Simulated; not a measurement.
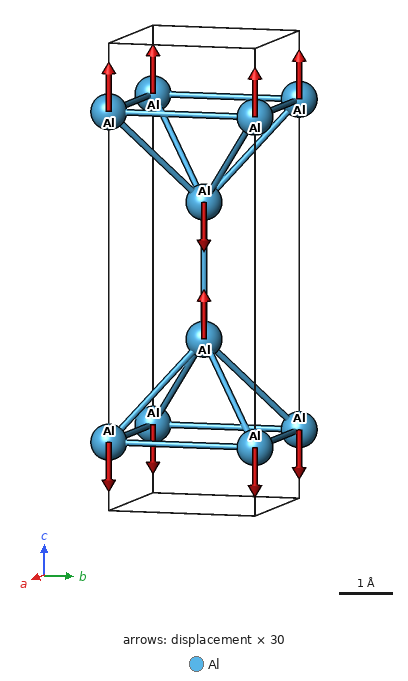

A relaxation of crystalline Al (built on the C_69 type). The starting structure is drawn; red arrows show the displacements (the part carried along by the change of the cell is left out), 30 times their true length.

A ball-and-stick model of the conventional cell (2 times the calculation's cell), seen slightly off an axis. Lengths and directions refer to the drawn axes.

Case: C type (Fmmm, No. 69).

All numbers below come from DFT PBE, scalar-relativistic, plane waves, PAW. (plane-wave cutoff 420 eV; k-point mesh 26 × 26 × 26; occupations gaussian; smearing width 0.1 eV; no spin polarisation; cell and atoms relaxed; force threshold 0.01 eV/Å; at most 80 steps)

Describe the change and its energy.

Answer. The largest moves relative to the cell, 0.032 Å, are those of Al atoms. The drawn cell changes as follows: a = b 2.900 → 2.826 Å (−2.5 %), c 8.944 → 9.351 Å (+4.6 %); the volume changes by −0.7 %. Some distances before and after: Al–Al 2.900 → 2.826 Å, Al–Al 2.760 → 2.825 Å, Al–Al 2.624 → 2.679 Å. The space group stays I4/mmm (No. 139). After 5 accepted moves (8 points after the start) the energy has fallen by 18.6 meV per cell of the calculation. The largest force component goes from 0.096 to under 0.0001 eV/Å. The pressure goes from 0.50 to 0.00 GPa. The line search rejected the trial step at point 2 of the run, counted from 0. At 2 points the geometry stayed and the basis and grid were re-selected for the new cell (energy shift of 0.2 meV per cell of the calculation at most each time).

Timing: the PBE cell relaxation behind this (2 atoms in its input) needed 3.9 min on one thread (processor not recorded). The program was a development build.
